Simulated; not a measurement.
This input was run:

```
crystal:
  lattice:
    - [4.1007809, 0.0, 0.0]
    - [0.0, 4.1007809, 0.0]
    - [0.0, 0.0, 4.1007809]
  atoms:
    - { symbol: Co, position: [0.0, 0.0, 0.0], spin: 1.0 }
    - { symbol: F, position: [0.5, 0.0, 0.0] }
    - { symbol: F, position: [0.0, 0.5, 0.0] }
    - { symbol: F, position: [0.0, 0.0, 0.5] }
    - { symbol: Cs, position: [0.5, 0.5, 0.5] }
kpoints:
  mp_grid: { grid: [6, 6, 6], shift: [0, 0, 0] }
magnetization:
  spin_polarized: true
scf:
  occupations: { method: gaussian, width: 0.0397 }
  lower_state_search: "off"
  max_iter: 200
hamiltonian:
  pseudopotentials: { kind: paw }
  xc: pbe
  hubbard:
    projectors: all-electron-ortho-atomic
    sites: [{ species: Co, l: d, u_eff: 5.34 }]
basis:
  ecutwfc: 420
  fft_grid_basis: typed
output:
  forces: true
  stress: true
  eigenvalues: true
  bader: true
  populations: true
  elf: true
  write_potential: true
  volumetric_format: npy
  dos:
    e_range: [-12, 8]
    de: 0.05
    projected: { site_lists: { Co: [Co], Cs: [Cs], F: [F] } }
checkpoint:
  read: saved_state
```

What Bader charges does it give?

The Bader charges are Co +1.32 e, Cs +0.90 e and F −0.74 e. Summed over the cell, Co gives up most (1.3 e) and F takes most (2.2 e). The largest moments sit on Co, up to 1.1 μB; the cell's net moment is 1.0 μB.

This magnetic state lies 338 meV an atom above the lowest one found. The structure was built from a prototype or by substitution, so it need not be a known phase. The cell is at 8 GPa in this functional.

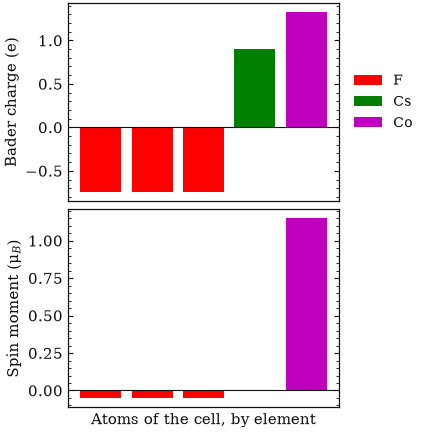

Bader charges of the atoms (positive: electrons lost), with their spin moments below.

The picture comes from a calculation with the program.

Cost: the run behind this (5 atoms in its input) took 51 s on one thread (processor not recorded). The program was a development build.
